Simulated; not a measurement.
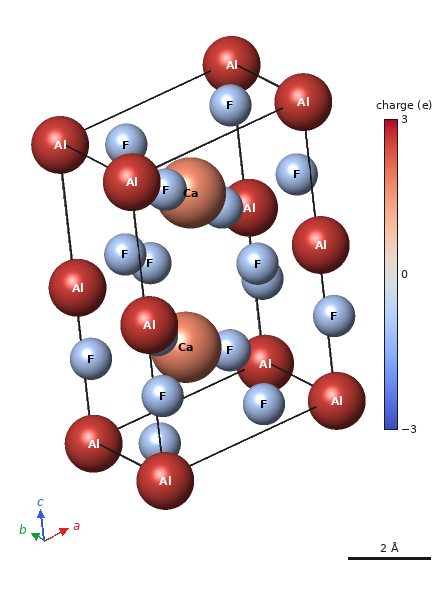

The crystal in a spheres-only representation, seen slightly off an axis. The simulation cell is outlined; an atom on or near a face, edge or corner is repeated at each equivalent position. The atoms of this CaAlF5 cell are coloured by their Bader charge.

Level of theory and settings: unnamed code, DFT, PAW plane waves, PBE, plane waves up to 420 eV, k-grid 4×4×3, Fermi-Dirac smearing of 0.1 eV, no spin polarisation.

Who donates electrons here and who accepts them?

Answer. Most positive: Al; most negative: F. Charges: about Ca +1.7 e; Al +2.6 e; F -0.9 to -0.8 e.

The geometry is that of a known structure type with the cell strained and the atoms shaken on purpose, without relaxation. A calculation with the program used it as input.

At this level of theory the cell isn't at rest (forces up to 5.2 eV/Å), so its distances can differ from those at equilibrium, the more so the softer the solid.

Timing: the run behind this (14 atoms in its input) took 98 s of wall time on 2 threads (processor not recorded). Command: `dft run input.yaml --threads 2 --pin off --max-ram 2560MiB --backend cpu --events-out ev --progress --plain --runs-dir out`. The program was a development build.
